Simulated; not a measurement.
Input file:

```
crystal:
  lattice:
    - [0.0, 2.3240067419, 2.3240067419]
    - [2.3240067419, 0.0, 2.3240067419]
    - [2.3240067419, 2.3240067419, 0.0]
  atoms:
    - { symbol: Co, position: [0.125, 0.125, 0.125], spin: 0.337 }
    - { symbol: Co, position: [0.875, 0.875, 0.875], spin: 0.337 }
hamiltonian:
  xc: pbesol
  pseudopotentials:
    kind: paw
    paw:
      Co: "pseudopotentials/Co.paw"
basis:
  ecutwfc: 420
  fft_grid_basis: typed
kpoints:
  mp_grid: { grid: [13, 13, 13], shift: [0, 0, 0] }
magnetization:
  spin_polarized: true
scf:
  occupations: { method: fermi_dirac, width: 0.05 }
  lower_state_search: "off"
output:
  stress: true
  write_density: true
  write_potential: true
  elf: true
  volumetric_format: npy
```

Launched as:

```sh
dft run input.yaml --threads 2 --pin off --max-ram 5120MiB --backend cpu --events-out ev --progress --plain --runs-dir out
```

Below, planes, directions and counts refer to the conventional cell (a = 4.65 Å, b = 4.65 Å, c = 4.65 Å, α = 90.00°, β = 90.00°, γ = 90.00°).

Space group Fd-3m; set up as Co, diamond; a generated structure, not necessarily the stable one; changed on purpose from its base cell (volume × 0.88); computed pressure about 25 GPa in this cell; the program warned that a starting moment wasn't kept; spin-polarised, but the moments vanished.

These are results of an electronic-structure code, DFT, PBEsol, plane waves (420 eV) with PAW, scalar-relativistic, not measurements.

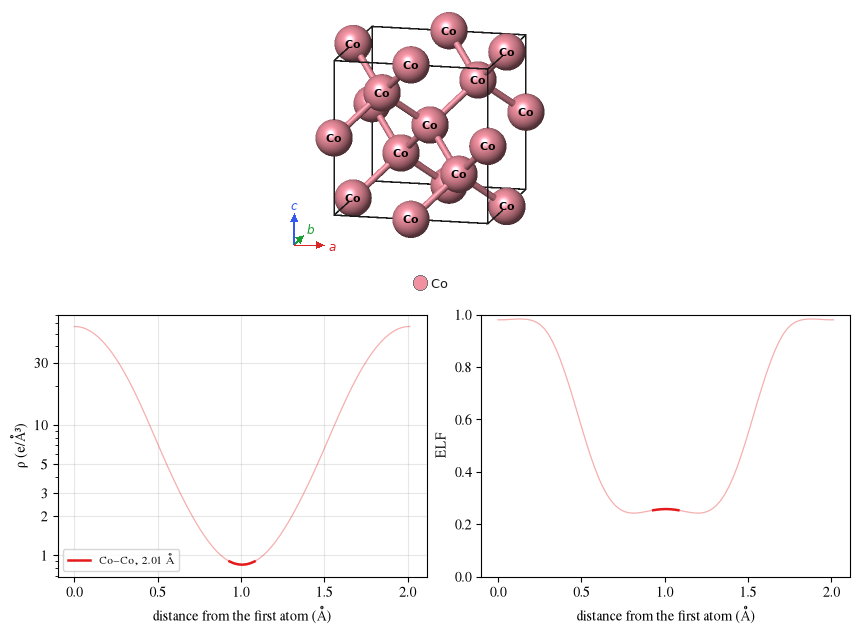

Co. Valence pseudo-density and electron localisation function along straight lines between neighbouring atoms. Thin, pale parts lie inside the atomic spheres. The structure is drawn too.

The density is the valence pseudo-density of a PAW calculation; it isn't the true density close to the nuclei.

### What can be read from the curves?

Co–Co (2.01 Å): ρ at the midpoint is about 0.85 e/Å³; the ELF is about 0.25 at the midpoint (no localised pair shows between them).

Timing: the PBEsol equation of state behind this (2 atoms in its input) needed 8 s on 2 threads of Arm Neoverse V2. The host was shared, so the time is rough. The program was a development build.
